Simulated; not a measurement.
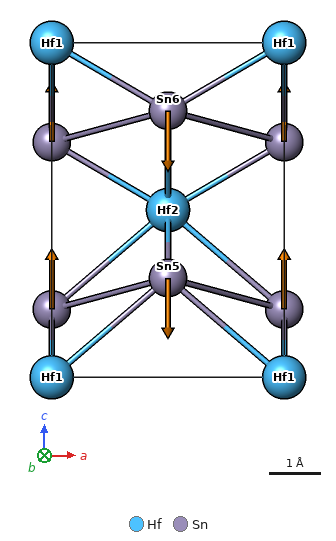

This is a relaxation of crystalline HfSn₂ (built on the tetragonal zirconia_137 type) (coarse preliminary run). The starting structure is drawn; orange arrows show the displacements (the part carried along by the change of the cell is left out), 3 times their true length.

A ball-and-stick model of the cell of the calculation, seen along the b axis.

Case: tetragonal zirconia type (P4_2/nmc, No. 137).

Level of theory: DFT PBE, scalar-relativistic, plane waves, PAW.

Input file:
```yaml
crystal:
  lattice:
    - [4.5769194723, 0.0, 0.0]
    - [0.0, 4.5769194723, 0.0]
    - [0.0, 0.0, 6.5890025606]
  atoms:
    - { symbol: Hf, position: [0.0, 0.0, 0.0] }
    - { symbol: Hf, position: [0.5, 0.5, 0.5] }
    - { symbol: Sn, position: [0.0, 0.5, 0.203] }
    - { symbol: Sn, position: [0.0, 0.5, 0.703] }
    - { symbol: Sn, position: [0.5, 0.0, 0.297] }
    - { symbol: Sn, position: [0.5, 0.0, 0.797] }
basis:
  ecutwfc: 420
kpoints:
  mp_grid: { grid: [4, 4, 4] }
hamiltonian:
  xc: pbe
scf:
  occupations: { method: gaussian, width: 0.1 }
  lower_state_search: "off"
output:
  forces: true
  stress: true
  eigenvalues: true
relax:
  adjacent_minimum: "off"
  f_tol: 0.04
  max_steps: 70
  cell: { stress_tol: 0.4 }
```

Run as
```bash
dft run input.yaml --threads 1 --pin off --max-ram 2560MiB --backend cpu --events-out ev --progress --plain --runs-dir out
```

### What happened in the run?

Over 11 accepted moves (14 points after the start) the energy falls by 3.750 eV per cell of the calculation. Largest force component: 1.6 eV/Å at the start, 0.00042 eV/Å at the end. The pressure goes from 22.33 to 0.07 GPa. The line search rejected the trial step at point 7 of the run, counted from 0. The SCF was repeated twice at an unchanged geometry on a basis and grid sized afresh for the cell, which shifted the energy by 0.163 eV per cell of the calculation at most. The largest moves relative to the cell, 0.41 Å, are those of Sn3, Sn4, Sn5 and Sn6. Sn5 goes along −c. Hf stays in place. Cell: a = b 4.577 → 4.303 Å (−6.0 %), c 6.589 → 8.664 Å (+31.5 %). Volume +16.2 %. Some distances before and after: Hf1–Sn3 2.651 → 3.053 Å, Sn3–Sn5 3.295 → 3.042 Å, Hf1–Sn4 3.011 → 3.053 Å. The space group (tolerance 0.01 Å) goes from P4_2/nmc (No. 137) to I4/mmm (No. 139).

The PBE cell relaxation behind this (6 atoms in its input) needed 2.7 min on one thread of Arm Neoverse V2, with a peak memory of 0.49 GiB. The host was shared, and the program was a development build.
